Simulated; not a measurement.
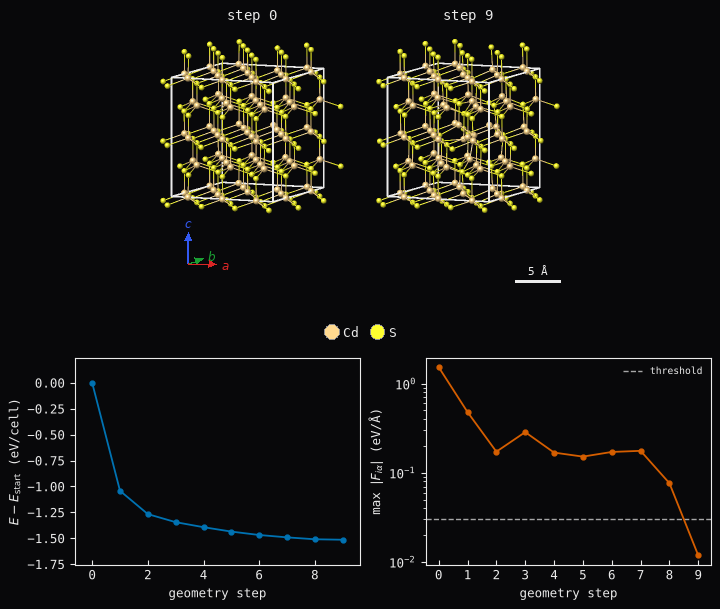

First and last geometry of a relaxation of a defect cell of composition Cd$_{49}$S$_{47}$, with the history of the run. A ball-and-stick model of the cell of the calculation (origin shifted), seen slightly off an axis.

Method: DFT, PBEsol, PAW, plane waves. (plane-wave cutoff 420 eV; k-point mesh 1 × 1 × 1; mesh shifted by (0.25, 0.25, 0.25); no spin polarisation; atoms relaxed in a fixed cell; force threshold 0.03 eV/Å; at most 80 steps)

> Read the history and describe the run.

It converged. The atom that moves furthest is a Cd atom (0.77 Å along −c). By element the largest moves are Cd 0.77 Å, S 0.45 Å. The cell doesn't change. Among the contacts that change: Cd–S 2.508 → 2.868 Å, Cd–Cd 2.518 → 2.766 Å, Cd–Cd 2.531 → 2.752 Å, Cd–Cd 2.508 → 2.713 Å. Bond angles that change, for instance: Cd–Cd–Cd 110.6° → 66.3°, Cd–Cd–S 107.3° → 139.9°, Cd–Cd–S 109.2° → 86.7°. Over 9 geometry steps the energy falls by 1.514 eV per cell of the calculation. Largest force component: 1.5 eV/Å at the start, 0.012 eV/Å at the end. Cost: 15 s on 1 × NVIDIA GB200 with 8 threads of Arm Neoverse-V2, peak memory 2.4 GiB.

```
step  E − E(0), meV/atom  largest force component, eV/Å
   0                0.00                         1.5313
   1              -10.85                         0.4795
   2              -13.19                         0.1723
   3              -14.00                         0.2857
   4              -14.51                         0.1683
   5              -14.95                         0.1517
   6              -15.29                         0.1711
   7              -15.53                         0.1762
   8              -15.72                         0.0763
   9              -15.77                         0.0118
```
